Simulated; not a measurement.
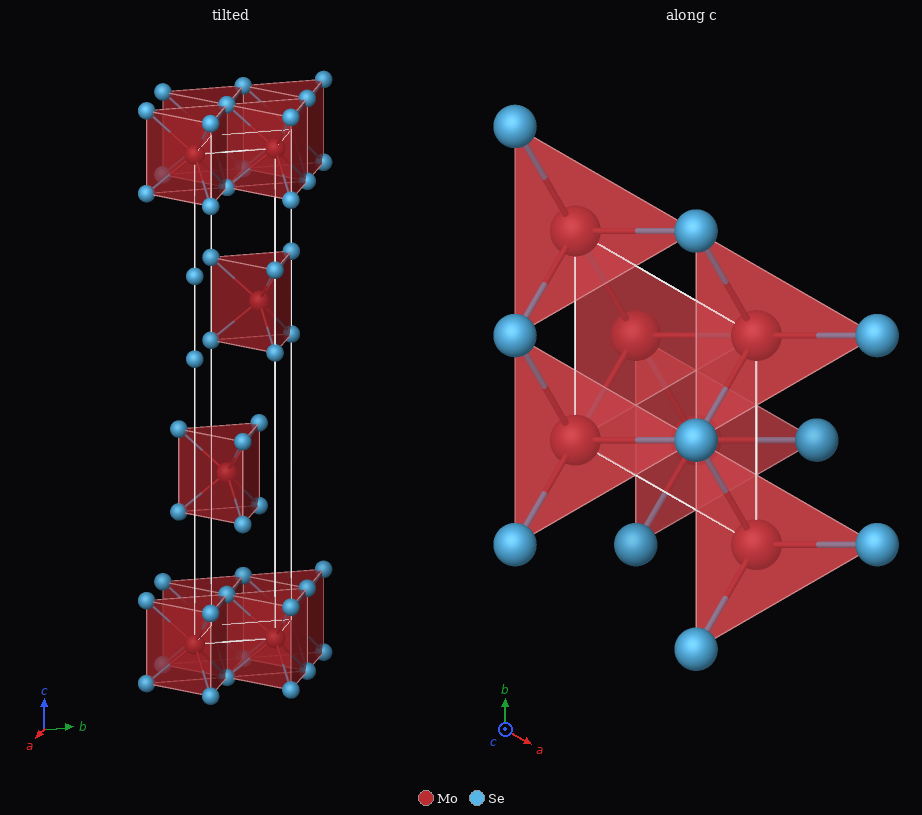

Polyhedral representation of a periodic structure, projected slightly off an axis and along the c axis. The wireframe shows the conventional unit cell. Some atoms of the next cells are drawn as well.

MoSe2, space group R3m (No. 160), a = 3.308 Å, b = 3.308 Å, c = 19.599 Å, α = 90.00°, β = 90.00°, γ = 120.00°. The model was built from a structure type filled with these elements by a generator (whether the compound takes this form wasn't checked). Earlier steps of the study may have refined or changed the cell and positions. It was the input of a calculation with the program.

This one geometry was computed with an electronic-structure code (DFT, plane waves, PAW) at six levels of theory: HSE06, r2SCAN, PBE with spin-orbit coupling, PBE, LDA and PBE0.

Which level gives the highest pressure at this volume, and what does that say about its equilibrium volume?

Answer. Highest: PBE with spin-orbit coupling (2.6 GPa) and PBE (2.6 GPa), which points to the largest equilibrium volume. Lowest, with the smallest volume: LDA (-4.5 GPa). Levels within 0.5 GPa of each other can't be told apart.

How does the band gap change with the level of theory?

Answer. LDA: a gap of 0.85 eV, indirect; PBE with spin-orbit coupling: a gap of 0.88 eV, indirect; PBE: a gap of 0.92 eV, indirect; r2SCAN: a gap of 1.02 eV, indirect; HSE06: a gap of 1.41 eV, indirect; PBE0: a gap of 2.07 eV, indirect.

Collect the results in a table.

Answer.
| level | cutoff (eV) | k-mesh of the run's cell | gap (eV) | pressure (GPa) |
| --- | --- | --- | --- | --- |
| HSE06 | 420 | 6×6×6 | 1.41 | -1.8 |
| r2SCAN | 500 | 10×10×10 | 1.02 | 1.2 |
| PBE with spin-orbit coupling | 420 | 10×10×10 | 0.88 | 2.6 |
| PBE | 420 | 10×10×10 | 0.92 | 2.6 |
| LDA | 420 | 10×10×10 | 0.85 | -4.5 |
| PBE0 | 420 | 6×6×6 | 2.07 | -1.9 |

Gaps are taken on the k-mesh, the band path or extra points of each run.

Run times: 6 timed runs behind this (inputs of 3 atoms) took 7.4 s to 4.7 min of wall time each (median 27 s), on 2 threads of Intel Xeon Platinum 8375C (Ice Lake). Of these: LDA single point, 7.4 s; PBE band structure, 12 s; r2SCAN single point, 18 s; PBE0 single point, 3.4 min; HSE06 single point, 4.7 min. Launch command: `dft run input.yaml --threads 2 --pin off --max-ram 2211MiB --backend cpu --events-out ev --progress --plain --runs-dir out`. The times give a sense of scale, and aren't a controlled comparison. The hosts were shared with other jobs. The program was a development build.
